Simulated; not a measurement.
Cu

```yaml
crystal:
  lattice:
    - [-0.30007, -0.30007, 2.49381]
    - [-1.40048, 1.70055, -1.24690]
    - [-2.87931, -2.87931, -0.69732]
  atoms:
    - { symbol: Cu, position: [0.33264, 0.66736, 0.75000] }
    - { symbol: Cu, position: [0.66527, 0.33264, 0.25000] }
```

Space group P6₃/mmc (the run itself found C2/c); set up as Cu, beta-Sn type; a generated structure, not necessarily the stable one; computed without spin polarisation.

All numbers below come from an electronic-structure code, DFT, r2SCAN, plane waves (500 eV) with PAW, scalar-relativistic.

Q: What can the converged valence pseudo-density and electron localisation function tell about the bonding?

A: Cu–Cu (2.53 Å): ρ at the midpoint is about 0.31 e/Å³; the ELF is about 0.20 at the midpoint: no localised pair shows between them.

Q: Does the calculation give a band gap?

A: It is metallic or semimetallic at this level of theory: no gap opens.

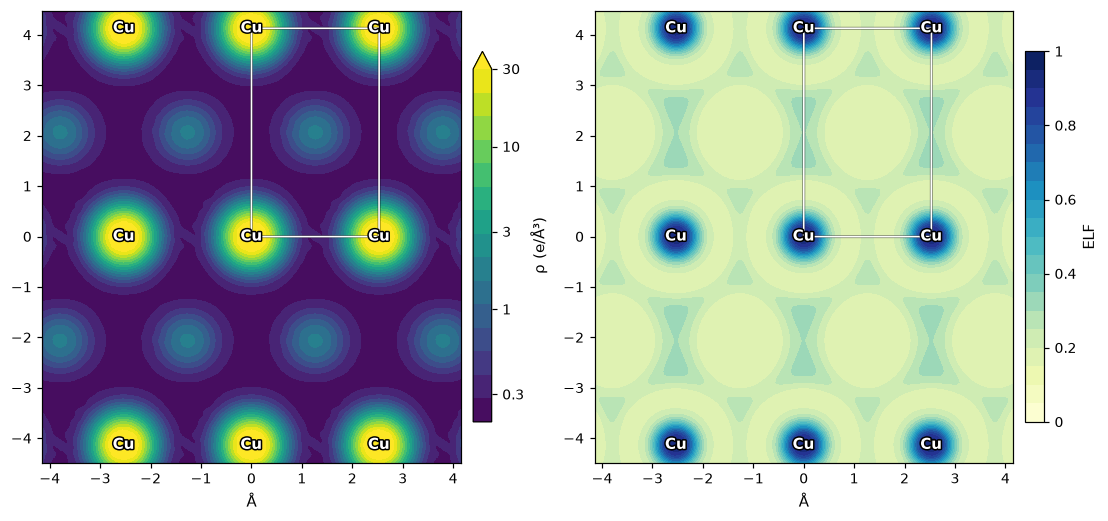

Computed valence pseudo-density and electron localisation function on the (100) plane of the conventional cell, in this order. Atoms just off the plane (Cu, 0.7 Å away) can leave unmarked features too.

In a PAW calculation such maps are meaningful between the atoms, not at the nuclei.

Timing: the run behind this (2 atoms in its input) took 3.5 min on one thread of Intel Xeon Platinum 8259CL (Skylake/Cascade Lake). Command: `dft run input.yaml --threads 1 --pin off --max-ram 3584MiB --backend cpu --events-out ev --progress --plain --runs-dir out`. The host was shared with other jobs. The program was a development build.
